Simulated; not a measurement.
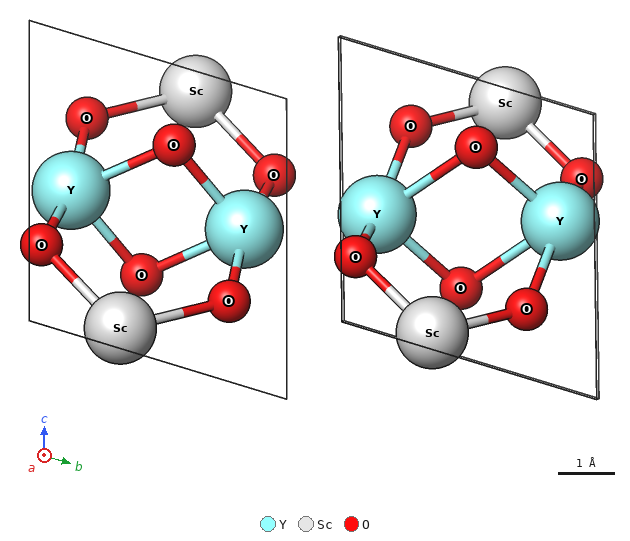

Two geometries of a crystal of YScO₃ (built on the CoNiO3-2 type type), drawn at one scale. One is the start of a relaxation, the other its converged end. A ball-and-stick model of the cell of the calculation, seen along the a axis.

The calculation used DFT, PBEsol, plane waves, PAW. Settings: plane-wave cutoff 420 eV; k-point mesh 6 × 4 × 4; occupations fermi dirac; smearing width 0.03 eV; no spin polarisation; cell and atoms relaxed; force threshold 0.01 eV/Å; at most 120 steps.

Q: Which one is relaxed?

A: The right one is the relaxed one. Over 8 accepted moves (10 points after the start) the energy falls by 3.807 eV per cell of the calculation. The largest force component goes from 3.3 to 0.00053 eV/Å. Pressure: −0.51 GPa at the start and −0.01 GPa at the end. The SCF was repeated twice at an unchanged geometry on a basis and grid sized afresh for the cell, which shifted the energy by 21.2 meV per cell of the calculation at most. The largest moves relative to the cell, 0.32 Å, are those of Y atoms. By element the largest moves are Y 0.32 Å, O 0.27 Å, Sc 0.05 Å. The drawn cell changes as follows: a = b 5.550 → 5.516 Å (−0.6 %), c 6.059 → 5.814 Å (−4.0 %), α 90.4° → 90.0°, β 116.8° → 118.3°, γ 119.3° → 120.0°; the volume changes by −7.7 %. Some distances before and after: O–Sc 2.436 → 2.182 Å, O–Y 2.104 → 2.342 Å, O–Sc 2.405 → 2.182 Å, O–Sc 2.287 → 2.076 Å. Among the angles between lasting bonds that change: O–Y–O 169.7° → 156.1°, Y–O–Sc 140.2° → 126.8°, O–Y–O 169.1° → 156.1°. Within 0.06 Å the space group is P-1 at the start and R-3 at the end; at a tighter tolerance it can be lower. The run took 72 s on 4 threads of Arm Neoverse V2 (shared host), peak memory 0.64 GiB.
